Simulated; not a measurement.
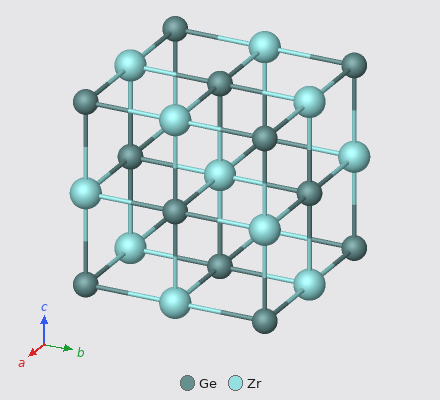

The structure, seen along [211]; the drawing may span several cells.

Given this structure, the geometry relaxed with DFT, PAW plane waves, r2scan; the starting structure was generated, so it need not be a known form of this composition, written in its standard cell:

Space group Fm-3m (No. 225). a = 5.471 Å, b = 5.471 Å, c = 5.471 Å, α = 90.00°, β = 90.00°, γ = 90.00°
```
atom  site  symmetry       x       y       z
  Ge    4a      m-3m  0.0000  0.0000  0.0000
  Zr    4b      m-3m  0.5000  0.0000  0.0000
```

**What does the kinematic electron diffraction pattern along [211] look like at 300 kV (B = 0.3 Å²)?**

The spots form a rectangular net whose two shortest vectors correspond to d = 3.16 Å and 1.93 Å, 90.0° apart. They are -1 1 1 and 0 -2 2. The pattern has symmetry 2mm. The lattice centring (F) removes all reflections that break h + k = 2n, h + l = 2n.

Strongest reflections with d > 0.80 Å, one of each family (|F|² from tabulated Gaussian fits of the electron scattering factors, times a small damping for the curvature of the Ewald sphere):

```
    hkl  d (Å)  I (strongest = 100)
 0 2 -2  1.934                  100
2 -2 -2  1.579                   64
 2 0 -4  1.223                   35
 0 4 -4  0.967                   18
 2 2 -6  0.825                   11
1 -1 -1  3.159                    6
```

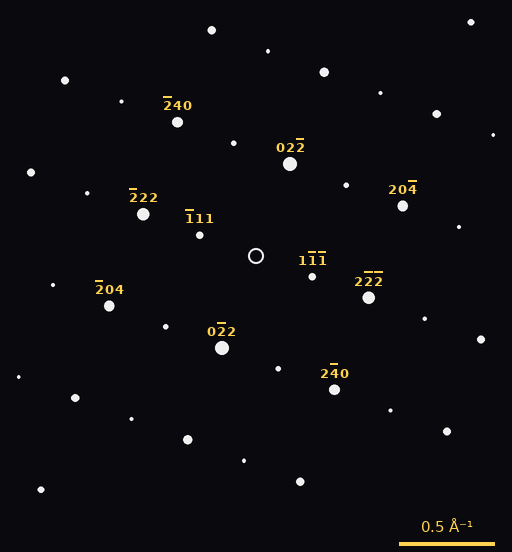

Calculated pattern, seen from the source side with [211] pointing towards the source.

Time and hardware: the run behind this (2 atoms in its input) needed 20 s on 2 threads of Arm Neoverse V1. Launch command: `dft run input.yaml --threads 2 --pin off --max-ram 3584MiB --backend cpu --events-out ev --progress --plain --runs-dir out`. The host was shared, so the time is rough. The program was a development build.
